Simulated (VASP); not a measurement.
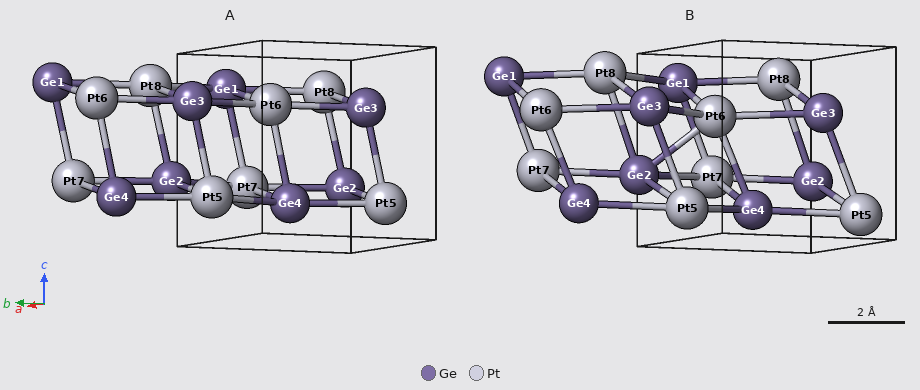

Two geometries of crystalline GePt (a generated structure, set up in P2_13), drawn at one scale. One is the start of a relaxation, the other its converged end. Style: ball-and-stick. Shown: the cell of the calculation, repeated 1 × 2 × 1 with one cell outlined, from a free direction.

All numbers below come from Kohn-Sham DFT of a periodic cell, PBE, VASP PAW PBE potentials, recommended (VASP). Set-up: plane-wave cutoff 520 eV; k-point mesh 4 × 4 × 4; occupations gaussian; smearing width 0.15 eV; no spin polarisation.

Which geometry has the lower energy?

Structure A is the relaxed one. The run lets cell and atoms move. After 8 geometry steps the energy has fallen by 1.025 eV per cell of the calculation. Largest force component: 0.34 eV/Å at the start, 0.02 eV/Å at the end. Pressure: −2.22 GPa at the start and 0.07 GPa at the end. The largest moves relative to the cell, 0.53 Å, are those of Pt5, Pt6, Pt7 and Pt8. Pt6 goes along [−1 −1 1]. By element the largest moves are Pt 0.53 Å, Ge 0.28 Å. Cell: a = b = c 5.132 → 5.128 Å (−0.1 %). Volume −0.2 %. Among the contacts that change: Ge1–Pt5 2.604 → 3.408 Å, Ge1–Pt6 2.879 → 2.596 Å, Ge1–Pt6 (another image) 2.680 → 2.670 Å. Bonds break: Ge1–Pt5 (2.60 → 3.41 Å), Ge2–Pt6 (2.60 → 3.41 Å), Ge3–Pt7 (2.60 → 3.41 Å), Ge4–Pt8 (2.60 → 3.41 Å). Bond angles that change, for instance: Ge1–Pt8–Ge1 134.8° → 153.8°, Pt5–Ge2–Pt5 134.8° → 153.8°, Pt5–Ge2–Pt7 114.7° → 101.5°. The space group stays P2_13 (No. 198).

Timing: the PBE cell relaxation behind this (8 atoms in its input) took 3.5 min on 2 MPI ranks of Intel Xeon Platinum 8488C (Sapphire Rapids). Command: `mpirun -np 2 vasp_std > vasp.out`. The host was shared with other jobs, which can slow a run.
